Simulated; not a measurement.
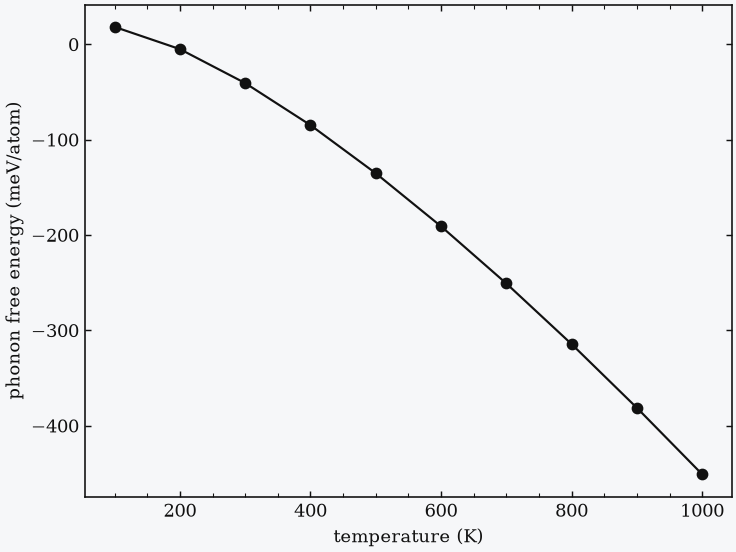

Plotted: phonon free energy against temperature for YRh, space group Pm-3m (No. 221) (cell built by us, not taken from a database).

Structure:
```cif
data_structure
_symmetry_space_group_name_H-M 'P 1'
_symmetry_Int_Tables_number 1
_cell_length_a 3.3823
_cell_length_b 3.3823
_cell_length_c 3.3823
_cell_angle_alpha 90.000
_cell_angle_beta 90.000
_cell_angle_gamma 90.000
_cell_volume 38.69
loop_
_atom_site_label
_atom_site_type_symbol
_atom_site_fract_x
_atom_site_fract_y
_atom_site_fract_z
_atom_site_occupancy
Y1 Y 0.00000 0.00000 0.00000 1
Rh1 Rh 0.50000 0.50000 0.50000 1
```

Calculation: plane-wave density functional theory, PAW datasets, Gaussian smearing 0.15 eV: harmonic lattice thermodynamics at fixed volume from displacements in the supercell given; kB is Boltzmann's constant. Level: PBEsol, no spin polarisation.

| setting | value |
| --- | --- |
| PAW set | soft_2 |
| wave cutoff | 420 eV |
| symmetry use | detected |
| k mesh of unit cell | 10×10×10 |
| supercell | (2, 2, 2) |

From this curve and the settings, what does the calculation give for the phonon entropy and phonon heat capacity at the same points?

The phonon entropy rises from 1.741 kB/atom at temperature 100 K to 8.244 kB/atom at 1000 K. The phonon heat capacity rises from 2.266 kB/atom at temperature 100 K to 2.991 kB/atom at 1000 K.

| temperature (K) | phonon entropy (kB/atom) | phonon heat capacity (kB/atom) |
| --- | --- | --- |
| 100 | 1.741 | 2.266 |
| 200 | 3.522 | 2.784 |
| 300 | 4.678 | 2.901 |
| 400 | 5.519 | 2.943 |
| 500 | 6.178 | 2.963 |
| 600 | 6.719 | 2.974 |
| 700 | 7.178 | 2.981 |
| 800 | 7.577 | 2.985 |
| 900 | 7.929 | 2.988 |
| 1000 | 8.244 | 2.991 |

Limits of the calculation: a metal or a gap under 0.1 eV, low and unstable modes depend on mesh and smearing.

The PBEsol phonon run behind this took 43 s of wall time on 4 threads of Arm Neoverse V1, with a peak memory of 1.5 GiB. Launch command: `dft run input.yaml --threads 4 --pin off --max-ram 8192MiB --backend cpu --events-out ev --progress --plain --runs-dir out`. The host was shared with other jobs. The program was a development build.
